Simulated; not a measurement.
**Geometry relaxation, with input and output: Ru (part 2 of 2)**

Continued. System: Ru (Fd-3m, 2 atoms in the cell). Method: DFT, PBE, plane waves (420 eV) with PAW, scalar-relativistic, spin-polarised; cutoff 420 eV, 10×10×10 k-mesh, Fermi–Dirac smearing of 0.05 eV, collinear spins. The structure was built on a prototype by a generator; it need not be a known phase.

Geometry of the input (Å; fractional positions):
```
0.0000  2.6352  2.6352
2.6352  0.0000  2.6352
2.6352  2.6352  0.0000
Ru 0.1250  0.1250  0.1250
Ru 0.8750  0.8750  0.8750
```

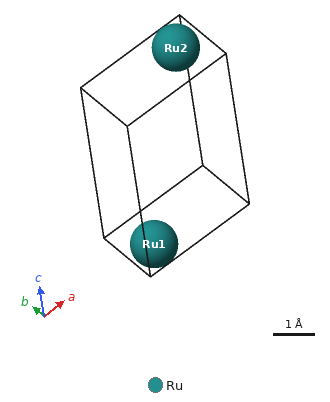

**Figure 1.** The geometry at step 2 of the log (ball-and-stick view of the cell of the calculation, seen slightly off an axis; atoms are numbered from 1 in the order of the input).

### Log, continued
```
SCF iter   1: F=—  HF=-11755.013524 eV  |F-HF|=—  |Δ(HF+E_count)|=         —  Δρ=1.71e-3 (↑1.71e-3 ↓1.09e-3)  dr2=2.13e-3  dr2_m=1.77e-4  M=0.013 μB ∫|m|=0.013 μB  β_m=0.65  ethr=7.29e-6  ⟨swp⟩=2.0  Hψ=10401  notcnv=0
preconditioner: auto → none  [metal: Δε(μ)=0.068 eV  Ē_g=5.961 eV  σ=0.050 eV  W_gap=0.31  n_scr=0 (ndim 8)  ℏωp=23.3 eV  f_vac=0.000  D(μ)=1.61/eV (n_scr^D=14)]
SCF iter   2: F=—  HF=-11755.014791 eV  |F-HF|=—  |Δ(HF+E_count)|=   1.27e-3  Δρ=1.12e-3 (↑8.07e-4 ↓1.12e-3)  dr2=1.34e-3  dr2_m=5.63e-5  M=0.005 μB ∫|m|=0.005 μB  β_m=0.36  ethr=6.64e-6  ⟨swp⟩=2.2  Hψ=3451  notcnv=0
SCF iter   3: F=—  HF=-11755.014791 eV  |F-HF|=—  |Δ(HF+E_count)|=   5.27e-7  Δρ=4.97e-4 (↑4.93e-4 ↓4.97e-4)  dr2=6.49e-5  dr2_m=5.33e-5  M=0.006 μB ∫|m|=0.006 μB  β_m=0.68  ethr=4.20e-6  ⟨swp⟩=2.0  Hψ=2763  notcnv=0
SCF iter   4: F=—  HF=-11755.016698 eV  |F-HF|=—  |Δ(HF+E_count)|=   1.91e-3  Δρ=2.44e-4 (↑1.12e-4 ↓2.44e-4)  dr2=5.98e-5  dr2_m=3.08e-6  M=0.001 μB ∫|m|=0.001 μB  β_m=0.84  ethr=2.03e-7  ⟨swp⟩=2.0  Hψ=3382  notcnv=0
SCF iter   5: F=—  HF=-11755.017019 eV  |F-HF|=—  |Δ(HF+E_count)|=   3.21e-4  Δρ=5.31e-5 (↑3.75e-5 ↓5.31e-5)  dr2=4.49e-6  dr2_m=3.95e-8  M=0.000 μB ∫|m|=0.000 μB  β_m=0.81  ethr=1.87e-7  ⟨swp⟩=2.1  Hψ=3332  notcnv=0
SCF iter   6: F=—  HF=-11755.017048 eV  |F-HF|=—  |Δ(HF+E_count)|=   2.90e-5  Δρ=2.12e-5 (↑1.96e-5 ↓2.12e-5)  dr2=9.21e-7  dr2_m=8.68e-10  M=0.000 μB ∫|m|=0.000 μB  β_m=0.91  ethr=1.40e-8  ⟨swp⟩=2.0  Hψ=3028  notcnv=0
SCF iter   7: F=—  HF=-11755.017053 eV  |F-HF|=—  |Δ(HF+E_count)|=   5.07e-6  Δρ=4.87e-6 (↑4.35e-6 ↓4.87e-6)  dr2=4.59e-8  dr2_m=9.44e-11  M=0.000 μB ∫|m|=0.000 μB  β_m=0.95  ethr=2.88e-9  ⟨swp⟩=2.0  Hψ=3266  notcnv=0
SCF iter   8: F=-11755.017053 eV  HF=-11755.017053 eV  |F-HF|=1.64e-11  |Δ(HF+E_count)|=   1.93e-7  Δρ=3.18e-7 (↑1.60e-7 ↓3.18e-7)  dr2=5.86e-11  dr2_m=3.74e-12  M=-0.000 μB ∫|m|=0.000 μB  ethr=1.43e-10  ⟨swp⟩=5.3  Hψ=11513  notcnv=0
the starting moments were not kept: the SCF closed with an absolute magnetisation of 2.5e-6 μB, where they sum to 2 μB in size (2 sites). That is at most 0.1 of that sum. Measured as dr2_m measures the in/out step, that magnetisation stands 1.3e-12 eV from none, at or under the dr2_threshold of 2.0e-7 eV: it is no larger than a step whose dr2_m would equal this threshold.
SCF 3 converged in 8 iterations: F = -11755.017053 eV  dr2 = 5.86e-11
relax step   3: F+E_penalty+E_count = -11755.01705335 eV  Δ(F+E_penalty+E_count) = -1.763e-2 eV  max|allowed force component| = 1.850e-16 eV/Å  Δτ_max = 0.0000 Å  P = -0.826 GPa  Ω = 40.774 Å³  energy of the carried Pulay correction = -1.597e-3 eV  (8 SCF iters, dr2 threshold 2.00e-7 eV, accepted)
Crystal: 2 atoms, lattice volume = 40.567 Å³
iter 1 solved again at ethr=2.46e-7 eV; its pass at ethr=3.10e-3 eV (dr2=7.88e-5 eV) is discarded
SCF iter   1: F=—  HF=-11755.017494 eV  |F-HF|=—  |Δ(HF+E_count)|=         —  Δρ=3.57e-4 (↑3.57e-4 ↓2.30e-4)  dr2=9.31e-5  dr2_m=7.72e-6  M=0.003 μB ∫|m|=0.003 μB  β_m=0.65  ethr=2.46e-7  ⟨swp⟩=2.0  Hψ=10244  notcnv=0
preconditioner: auto → none  [metal: Δε(μ)=0.069 eV  Ē_g=6.007 eV  σ=0.050 eV  W_gap=0.32  n_scr=0 (ndim 8)  ℏωp=23.3 eV  f_vac=0.000  D(μ)=1.60/eV (n_scr^D=14)]
SCF iter   2: F=—  HF=-11755.017558 eV  |F-HF|=—  |Δ(HF+E_count)|=   6.33e-5  Δρ=2.38e-4 (↑1.72e-4 ↓2.38e-4)  dr2=6.08e-5  dr2_m=2.47e-6  M=0.001 μB ∫|m|=0.001 μB  β_m=0.36  ethr=2.46e-7  ⟨swp⟩=2.0  Hψ=3270  notcnv=0
SCF iter   3: F=—  HF=-11755.017557 eV  |F-HF|=—  |Δ(HF+E_count)|=   4.51e-7  Δρ=1.05e-4 (↑1.04e-4 ↓1.05e-4)  dr2=2.96e-6  dr2_m=2.35e-6  M=0.001 μB ∫|m|=0.001 μB  β_m=0.68  ethr=1.90e-7  ⟨swp⟩=2.0  Hψ=2747  notcnv=0
SCF iter   4: F=—  HF=-11755.017647 eV  |F-HF|=—  |Δ(HF+E_count)|=   9.00e-5  Δρ=5.21e-5 (↑2.40e-5 ↓5.21e-5)  dr2=2.75e-6  dr2_m=1.39e-7  M=0.000 μB ∫|m|=0.000 μB  β_m=0.84  ethr=9.25e-9  ⟨swp⟩=2.0  Hψ=3364  notcnv=0
SCF iter   5: F=—  HF=-11755.017663 eV  |F-HF|=—  |Δ(HF+E_count)|=   1.57e-5  Δρ=1.03e-5 (↑7.83e-6 ↓1.03e-5)  dr2=1.71e-7  dr2_m=1.11e-9  M=0.000 μB ∫|m|=0.000 μB  β_m=0.81  ethr=8.58e-9  ⟨swp⟩=2.1  Hψ=3296  notcnv=0
SCF iter   6: F=—  HF=-11755.017664 eV  |F-HF|=—  |Δ(HF+E_count)|=   1.16e-6  Δρ=4.59e-6 (↑4.31e-6 ↓4.59e-6)  dr2=4.22e-8  dr2_m=3.07e-11  M=0.000 μB ∫|m|=0.000 μB  β_m=0.91  ethr=5.35e-10  ⟨swp⟩=2.1  Hψ=3099  notcnv=0
SCF iter   7: F=-11755.017664 eV  HF=-11755.017664 eV  |F-HF|=7.89e-9  |Δ(HF+E_count)|=   2.13e-7  Δρ=2.28e-6 (↑2.19e-6 ↓2.28e-6)  dr2=1.06e-8  dr2_m=3.63e-12  M=0.000 μB ∫|m|=0.000 μB  ethr=1.32e-10  ⟨swp⟩=5.1  Hψ=11570  notcnv=0
the starting moments were not kept: the SCF closed with an absolute magnetisation of 1.5e-6 μB, where they sum to 2 μB in size (2 sites). That is at most 0.1 of that sum. Measured as dr2_m measures the in/out step, that magnetisation stands 3.3e-13 eV from none, at or under the dr2_threshold of 2.0e-7 eV: it is no larger than a step whose dr2_m would equal this threshold.
SCF 4 converged in 7 iterations: F = -11755.017664 eV  dr2 = 1.06e-8
relax step   4: F+E_penalty+E_count = -11755.01766413 eV  Δ(F+E_penalty+E_count) = -6.108e-4 eV  max|allowed force component| = 3.238e-17 eV/Å  Δτ_max = 0.0000 Å  P = +0.001 GPa  Ω = 40.567 Å³  energy of the carried Pulay correction = -1.522e-3 eV  (7 SCF iters, dr2 threshold 2.00e-7 eV, accepted)
Basis set: ecut = 420 eV, 821 PW (Γ), exchange–correlation on 54×54×54 points (8 copies of the dense FFT grid, shifted against one another)
Initial wavefunctions: pseudopotential atomic-orbital guess (no wavefunctions were taken with the density)
iter 1 solved again at ethr=2.16e-7 eV; its pass at ethr=3.10e-3 eV (dr2=6.92e-5 eV) is discarded
SCF iter   1: F=—  HF=-11755.018553 eV  |F-HF|=—  |Δ(HF+E_count)|=         —  Δρ=2.07e-4 (↑2.07e-4 ↓2.07e-4)  dr2=3.47e-6  dr2_m=4.51e-12  M=0.000 μB ∫|m|=0.000 μB  β_m=0.65  ethr=2.16e-7  ⟨swp⟩=3.0  Hψ=13793  notcnv=0
preconditioner: auto → none  [metal: Δε(μ)=0.069 eV  Ē_g=6.010 eV  σ=0.050 eV  W_gap=0.32  n_scr=0 (ndim 8)  ℏωp=23.3 eV  f_vac=0.000  D(μ)=1.60/eV (n_scr^D=14)]
SCF iter   2: F=—  HF=-11755.018871 eV  |F-HF|=—  |Δ(HF+E_count)|=   3.18e-4  Δρ=7.18e-5 (↑7.18e-5 ↓7.18e-5)  dr2=4.04e-7  dr2_m=7.71e-13  M=0.000 μB ∫|m|=0.000 μB  β_m=0.61  ethr=1.08e-8  ⟨swp⟩=1.9  Hψ=2720  notcnv=0
SCF iter   3: F=—  HF=-11755.018915 eV  |F-HF|=—  |Δ(HF+E_count)|=   4.41e-5  Δρ=1.04e-5 (↑1.04e-5 ↓1.04e-5)  dr2=1.80e-8  dr2_m=6.66e-14  M=0.000 μB ∫|m|=0.000 μB  β_m=0.60  ethr=1.26e-9  ⟨swp⟩=2.8  Hψ=3535  notcnv=0
SCF iter   4: F=—  HF=-11755.018916 eV  |F-HF|=—  |Δ(HF+E_count)|=   8.88e-7  Δρ=3.77e-6 (↑3.77e-6 ↓3.76e-6)  dr2=1.70e-8  dr2_m=1.55e-14  M=0.000 μB ∫|m|=0.000 μB  β_m=0.70  ethr=5.61e-11  ⟨swp⟩=2.3  Hψ=3076  notcnv=0
SCF iter   5: F=—  HF=-11755.018916 eV  |F-HF|=—  |Δ(HF+E_count)|=   1.66e-7  Δρ=1.54e-6 (↑1.54e-6 ↓1.54e-6)  dr2=4.64e-9  dr2_m=2.24e-16  M=0.000 μB ∫|m|=0.000 μB  β_m=0.85  ethr=5.32e-11  ⟨swp⟩=2.0  Hψ=2740  notcnv=0
SCF iter   6: F=—  HF=-11755.018916 eV  |F-HF|=—  |Δ(HF+E_count)|=   2.60e-8  Δρ=2.78e-7 (↑2.78e-7 ↓2.78e-7)  dr2=1.57e-10  dr2_m=2.14e-16  M=-0.000 μB ∫|m|=0.000 μB  β_m=0.92  ethr=1.45e-11  ⟨swp⟩=2.0  Hψ=3226  notcnv=0
SCF iter   7: F=—  HF=-11755.018917 eV  |F-HF|=—  |Δ(HF+E_count)|=   4.30e-7  Δρ=1.85e-8 (↑1.83e-8 ↓1.85e-8)  dr2=4.49e-13  dr2_m=1.21e-17  M=-0.000 μB ∫|m|=0.000 μB  β_m=0.93  ethr=1.00e-12  ⟨swp⟩=2.0  Hψ=2806  notcnv=0
SCF iter   8: F=-11755.018917 eV  HF=-11755.018917 eV  |F-HF|=3.64e-12  |Δ(HF+E_count)|=    0.00e0  Δρ=8.81e-9 (↑8.81e-9 ↓8.80e-9)  dr2=1.64e-13  dr2_m=2.68e-19  M=-0.000 μB ∫|m|=0.000 μB  ethr=1.00e-12  ⟨swp⟩=3.2  Hψ=7386  notcnv=0
the starting moments were not kept: the SCF closed with an absolute magnetisation of 2.7e-10 μB, where they sum to 2 μB in size (2 sites). That is at most 0.1 of that sum. Measured as dr2_m measures the in/out step, that magnetisation stands 1.1e-20 eV from none, at or under the dr2_threshold of 2.0e-11 eV: it is no larger than a step whose dr2_m would equal this threshold.
SCF 5 converged in 8 iterations: F = -11755.018917 eV  dr2 = 1.64e-13
relax step   5: F+E_penalty+E_count = -11755.01891662 eV  Δ(F+E_penalty+E_count) = -1.252e-3 eV  max|allowed force component| = 6.939e-17 eV/Å  Δτ_max = 0.0000 Å  P = +0.002 GPa  Ω = 40.567 Å³  stress off target by 2.48e-3 GPa  SCF on the basis re-selected at this cell (its energy is not comparable with the rows above)  (8 SCF iters)
basis re-selected at this cell: Δ(F+E_penalty+E_count) = -1.252e-3 eV, ΔP = +0.001 GPa vs the last step (what re-selecting the basis moved, of the pressure what is left beyond the Pulay correction that the steps carried, after the strain that the cell walked since its last selection, with what the two solves' SCF thresholds leave and, on support functions, any second-order correction that the steps lacked; it is no measure of the basis error at this ecutwfc). The dense FFT grid was sized anew with the basis: this SCF ran on 27×27×27 points, the steps before it on 25×25×25, so part of this shift can come from that change (see relax.cell in the input reference). This SCF's stress stands 2.48e-3 GPa from its target on what of the cell is left free (relax.cell.stress_tol is 5.00e-2 GPa) and its largest allowed force component is 6.94e-17 eV/Å (relax.f_tol is 1.00e-2 eV/Å): within both
SCF converged after 8 iterations
Magnetization: -0.0000 μB (16.0000 up, 16.0000 down)
Absolute magnetization: 0.0000 μB (∫|ρ↑−ρ↓|, with the PAW one-centre terms)
Spin contamination: 0.0000 ħ² per cell (⟨S²⟩ above its minimum at these occupations)
Per-site moments (μB) at R_I (Å): [(2.415780064671145e-11, 0.974242636834682), (2.415788743358939e-11, 0.974242636834682)]
Free energy (F): -11755.018917 eV
Harris-Foulkes:  -11755.018917 eV  (|F-HF|=3.64e-12)
Internal energy: -11755.005295 eV  (E = F + TS)
E sigma→0 (E₀):  -11755.012106 eV
Entropy (-TS):   -0.013622 eV (-6.811 meV/atom)
Fermi energy:    14.176685 eV
--- Per-component energies (eV) ---
  E_band       = -392.041251
  E_kinetic    = 1029.255365
  E_local      = -3874.045764  (includes V_loc(G=0)·N_el)
  E_nonlocal   = 690.329181
  E_hartree    = 1341.839699
  E_xc         = -378.197983
  E_vxc        = -474.358192  (∫ρ·V_xc dr)
  E_paw        = -6923.527127  (= ΣΔE_a)
  E_vpaw       = -446.900814  (= ΣTr[D̂ρ^β])
  E_aug_tail   = -0.000397  (compensation charges beyond the density's cutoff)
  E_ewald      = -3640.658269
  E_smearing   = -0.013622  (= −TS)
  E_closure    = 0.000000  (closes the sum)
  Σ components = -11755.018917   (vs F -11755.018917, Δ=0.00e0)
--- Forces (eV/Å), atoms counted from 1 ---
  atom   1  Ru     0.00000000    -0.00000000     0.00000000
  atom   2  Ru    -0.00000000    -0.00000000    -0.00000000
  max |Σ_I F_I| component: 2.78e-17 eV/Å
--- Stress (GPa, compression-positive) ---
        0.002485       0.000000      -0.000000
        0.000000       0.002485      -0.000000
       -0.000000      -0.000000       0.002485
  P = ⅓ Tr σ = 0.0025 GPa (0.025 kbar)
--- Band table (eV; the first three rows and the last of 94) ---
  k-point 0 ↑: bands = ["-58.7166", "-58.2151", "-28.9399", "-28.9399", "-28.9399", "-28.0647", "-28.0647", "-28.0647", "8.6881", "10.3997", "10.3997", "10.9819", "10.9819", "10.9819", "13.7109", "13.7109", "13.7109", "16.0147", "16.0147", "26.7280", "27.1807"]
  k-point 1 ↑: bands = ["-58.7076", "-58.2245", "-28.9500", "-28.9500", "-28.9379", "-28.0670", "-28.0541", "-28.0541", "8.8698", "10.3096", "10.3096", "10.9789", "11.1331", "11.1331", "13.5646", "13.6831", "13.6831", "16.0085", "16.0085", "25.2655", "26.5610"]
  k-point 2 ↑: bands = ["-58.6824", "-58.2508", "-28.9754", "-28.9754", "-28.9329", "-28.0729", "-28.0274", "-28.0274", "9.3647", "10.2222", "10.2222", "11.0008", "11.3331", "11.3331", "13.2182", "13.6827", "13.6827", "15.9710", "15.9710", "22.9413", "25.4682"]
  k-point 46 ↓: bands = ["-58.4687", "-58.4687", "-29.1348", "-29.1348", "-28.5031", "-28.5031", "-27.8637", "-27.8637", "9.6837", "9.6837", "11.3363", "11.3363", "12.3886", "12.3886", "12.8513", "12.8513", "16.2464", "16.2464", "17.6456", "17.6456", "18.4196"]
--- Relaxed structure (4 steps of the walk, 4 accepted, 1 SCFs on fresh bases) ---
  F+E_penalty+E_count = -11755.01891662 eV   max|allowed force component| = 6.939e-17 eV/Å   (the final SCF, on the basis selected at the relaxed cell)
  cell:  # Å, volume = 40.5665 Å³
    - [-3.879050995369573e-33, 2.7271721145818897, 2.727172114581889]
    - [2.7271721145818897, -5.872416270554397e-33, 2.727172114581889]
    - [2.7271721145818897, 2.7271721145818897, -5.45204807519828e-33]
  atoms:
    - { symbol: Ru, position: [0.12499999999999999, 0.12499999999999999, 0.125] }
    - { symbol: Ru, position: [0.875, 0.875, 0.8750000000000002] }
```

### Trajectory as extended XYZ (Å, eV, eV/Å), 5 frames, from step=1 to step=5
```
2
Lattice="0.0000 2.6352 2.6352 2.6352 0.0000 2.6352 2.6352 2.6352 0.0000" Properties=species:S:1:pos:R:3:forces:R:3 step=1 energy=-11754.77796 pressure_GPa=21.44
Ru    0.6588    0.6588    0.6588    0.0000   0.0000   0.0000
Ru    4.6116    4.6116    4.6116    0.0000   0.0000   0.0000
2
Lattice="0.0000 2.7542 2.7542 2.7542 0.0000 2.7542 2.7542 2.7542 0.0000" Properties=species:S:1:pos:R:3:forces:R:3 step=2 energy=-11754.99942 pressure_GPa=-4.55
Ru    0.6886    0.6886    0.6886    0.0000   0.0000   0.0000
Ru    4.8199    4.8199    4.8199    0.0000   0.0000   0.0000
2
Lattice="0.0000 2.7318 2.7318 2.7318 0.0000 2.7318 2.7318 2.7318 0.0000" Properties=species:S:1:pos:R:3:forces:R:3 step=3 energy=-11755.01705 pressure_GPa=-0.83
Ru    0.6830    0.6830    0.6830    0.0000   0.0000   0.0000
Ru    4.7807    4.7807    4.7807    0.0000   0.0000   0.0000
2
Lattice="0.0000 2.7272 2.7272 2.7272 0.0000 2.7272 2.7272 2.7272 0.0000" Properties=species:S:1:pos:R:3:forces:R:3 step=4 energy=-11755.01766 pressure_GPa=0.00
Ru    0.6818    0.6818    0.6818    0.0000   0.0000   0.0000
Ru    4.7726    4.7726    4.7726    0.0000   0.0000   0.0000
2
Lattice="0.0000 2.7272 2.7272 2.7272 0.0000 2.7272 2.7272 2.7272 0.0000" Properties=species:S:1:pos:R:3:forces:R:3 step=5 energy=-11755.01892 pressure_GPa=0.00
Ru    0.6818    0.6818    0.6818    0.0000   0.0000   0.0000
Ru    4.7726    4.7726    4.7726    0.0000   0.0000   0.0000
```

### Summary

| quantity | value |
| --- | --- |
| outcome | converged |
| space group (tolerance 0.01 Å) | Fd-3m (227) |
| electrons treated | 32 |
| free energy | −11755.0189 eV |
| Fermi energy | 14.177 eV |
| net moment of the cell | 0.00 μB |
| integrated absolute moment | 0.00 μB |
| pressure | 0.00 GPa |
| final volume | 40.57 Å³ |
| largest force (length of the vector) at the end | under 0.001 eV/Å |
| final cell | a = 3.857 Å, b = 3.857 Å, c = 3.857 Å, α = 60.00°, β = 60.00°, γ = 60.00° |
| hardware | 2 threads of Intel Xeon @ 2.50GHz (Skylake/Cascade Lake), 64 GiB of memory available, shared host |
| wall time | 12 s (CPU time 23 s) |
| peak memory | 0.42 GiB |

### Remarks

Warnings of the run: starting moments were lost or changed.
